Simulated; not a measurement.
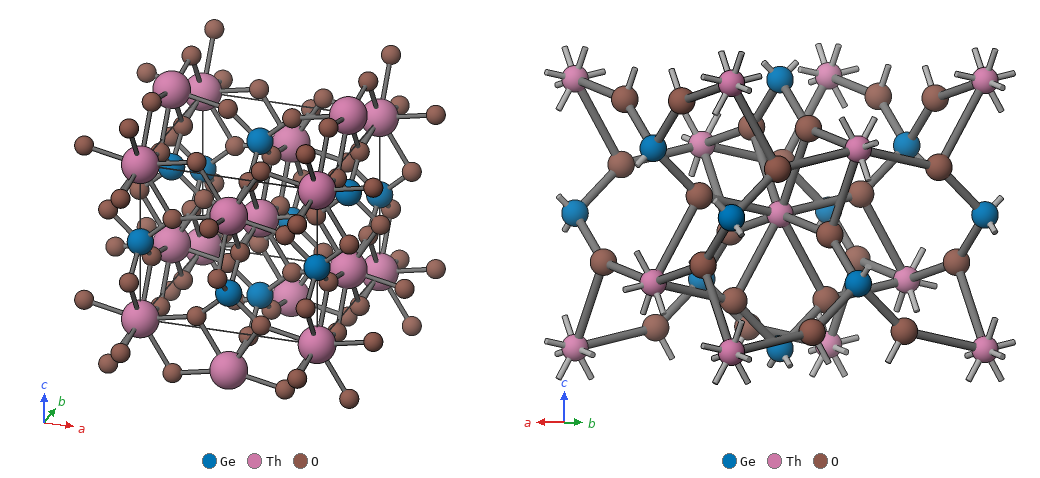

Left: the structure. Right: its underlying net. Nodes are coloured by element. Short stubs are edges that leave the cut-out.

System ThGeO4 (space group I4_1/amd, No. 141); source of the atomic positions: the end point of a relaxation with the program, DFT PBE, scalar-relativistic, plane waves, PAW.

Bonds are taken as Ge–O below 2 Å and O–Th below 2.8 Å. The graph is simplified in the usual way: terminal and isolated atoms are pruned, two-connected atoms become edges.

The result is a trinodal (3,4,8)-connected, three-periodic net: O is a 3-connected node; Ge is a 4-connected node; Th is an 8-connected node, in the ratio 4:1:1. It is a single net, without interpenetration.

```
node  links  point symbol  coordination sequence
   O      3          4²·6          3 15 18 61 47
  Ge      4         4²·8⁴           4 6 36 34 92
  Th      8     4⁶·6⁴·8¹⁸          8 10 36 30 96
```

A run of the PBE elastic-constant calculation behind this (12 atoms in its input) needed 5.4 min of wall time on 8 threads (processor not recorded). The program was a development build.
